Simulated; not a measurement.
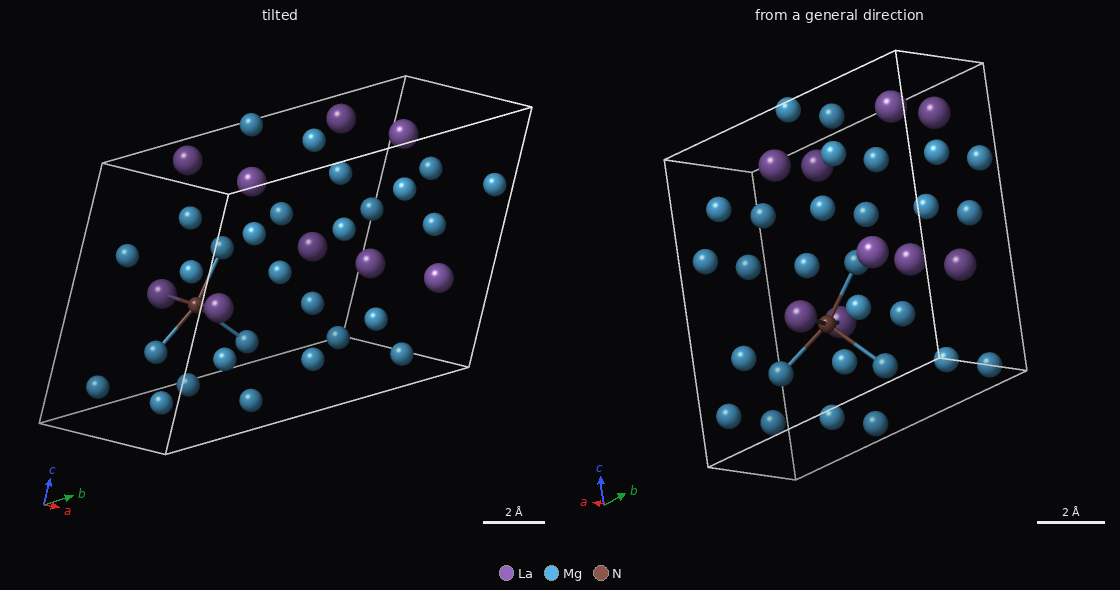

A ball-and-stick rendering, viewed slightly off an axis and from a general direction. The wireframe shows the supercell. The host is LaMg$_{3}$, in a cell of 32 sites, and the cell is neutral.

Question: Which defect is modelled here, and what are its neighbours?

Answer: An interstitial nitrogen atom. It is bonded to three Mg and two La in a distorted square pyramidal arrangement (about 2.1 to 2.2 Å to Mg, 2.4 Å to La).

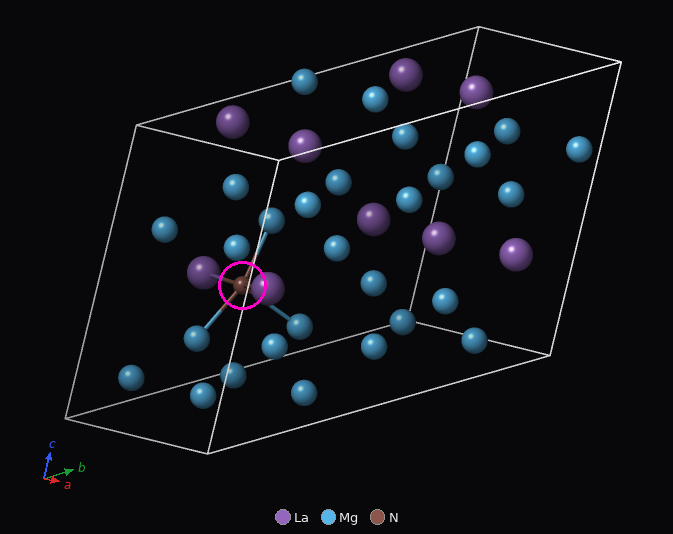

The same cell with a ring at the defect's site.

The atoms were relaxed in the host's cell with DFT PBEsol, scalar-relativistic, plane waves, PAW.

Run time: the PBEsol relaxation behind this (33 atoms in its input) took 14 min of wall time on 8 threads of Arm Neoverse N1, with a peak memory of 6.2 GiB. The machine was shared with other jobs. The program was a development build.
